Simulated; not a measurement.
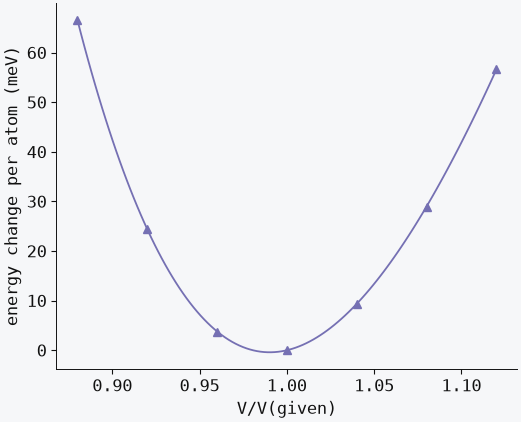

Plotted: energy change per atom against V/V(given) for Ge, space group Im-3m (No. 229).

Cell as given: a = 2.877 Å, b = 2.877 Å, c = 2.877 Å, α = 109.47°, β = 109.47°, γ = 109.47°; 1 atom.

Method: plane-wave DFT, scalar-relativistic PAW made under PBE with cores redone for the functional, no dispersion; the given relaxed cell is scaled uniformly, energy at zero smearing counts from the unscaled cell, pressure at the given Fermi-Dirac smearing is positive in compression. Level: PBEsol, no spin polarisation.

wave cutoff 420 eV; smearing width 0.1 eV; k mesh 15×15×15.

V(given) is 18.32 Å³/atom.

This calculation gives: equilibrium volume 18.14 Å³/atom and bulk modulus 75.2 GPa.

Now the level changes from PBEsol to RPBE, each curve being scaled from that level's own relaxed cell. How do these quantities change?

The equilibrium volume rises from 18.14 to 19.65 Å³/atom (+8.3 %) and the bulk modulus falls from 75.2 to 57.6 GPa (−23 %).

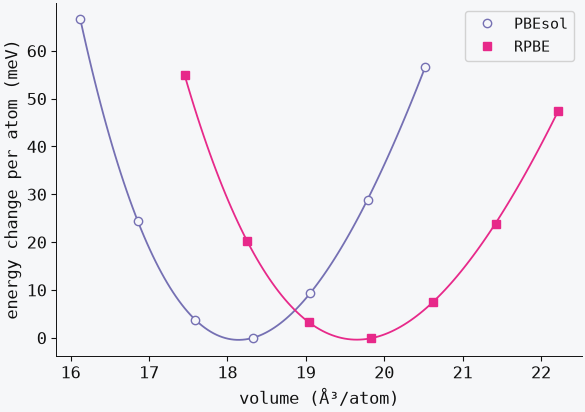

The two results together.

V0 and the bulk modulus come from third-order Birch–Murnaghan fits.

Wall-clock times: RPBE equation of state (7 runs), 0.64 to 1.1 s each on 2 threads of Arm Neoverse V2; PBEsol equation of state (7 runs), 1.2 to 1.6 s each on 2 threads (processor not recorded). The times give a sense of scale, and aren't a controlled comparison. Some hosts were shared, so the times are rough. The program was a development build.
